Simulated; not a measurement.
System: BaZrO3.

Input file:

```
crystal:
  lattice:
    - [4.0791942668, 0.0, 0.0]
    - [0.0, 4.0791942668, 0.0]
    - [0.0, 0.0, 4.0791942668]
  atoms:
    - { symbol: Ba, position: [0.0, 0.0, 0.0] }
    - { symbol: Zr, position: [0.5, 0.5, 0.5] }
    - { symbol: O, position: [0.5, 0.5, 0.0] }
    - { symbol: O, position: [0.5, 0.0, 0.5] }
    - { symbol: O, position: [0.0, 0.5, 0.5] }
kpoints:
  mp_grid: { grid: [4, 4, 4] }
  band_path:
    path: [[0.0, 0.0, 0.0], [0.0, 0.5, 0.0], [0.5, 0.5, 0.0], [0.5, 0.5, 0.5]]
    npoints: 1
hamiltonian:
  xc: hse06
scf:
  occupations: { method: fixed }
  n_extra_bands: 5
output:
  forces: true
  stress: true
  eigenvalues: true
  write_density: true
  write_potential: true
  elf: true
  volumetric_format: npy
```

Below, planes, directions and counts refer to the conventional cell (a = 4.08 Å, b = 4.08 Å, c = 4.08 Å, α = 90.00°, β = 90.00°, γ = 90.00°).

Space group Pm-3m; started from the cubic perovskite prototype, which need not be the ambient phase; changed on purpose from its base cell (hydrostatic strain -3.0%); computed pressure about 16 GPa in this cell.

These are results of an electronic-structure code, DFT, HSE06, plane waves, PAW, not measurements.

Question: What can the converged valence pseudo-density and electron localisation function tell about the bonding?

Answer: Zr–O (2.04 Å): ρ at the midpoint is about 0.77 e/Å³; the ELF peaks at about 0.85 in the valence shell of O, 0.6 Å from its nucleus, and drops to about 0.20 between the two atoms; no shared electron pair shows on this line.
Ba–O (2.88 Å): the density is about 0.17 e/Å³ at the midpoint; the ELF is about 0.10 at the midpoint (an ionic contact with no shared pair).

Question: Does the calculation make it a metal, or give it a gap?

Answer: It is gapped, with a Kohn–Sham gap of 4.9 eV on the k-point mesh, an upper bound to the gap of this method.

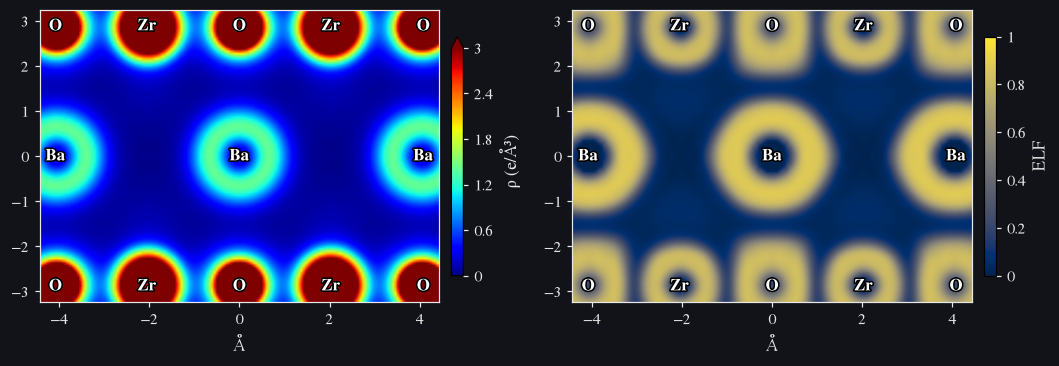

Computed valence pseudo-density and electron localisation function on the (011) plane of the conventional cell, in this order. 

In a PAW calculation such maps are meaningful between the atoms, not at the nuclei.

Timing: the HSE06 single point behind this (5 atoms in its input) needed 15 s on one NVIDIA H100 GPU, with 2 threads of AMD EPYC 7R13 (Zen 3). The host was shared with other jobs. The program was a development build.
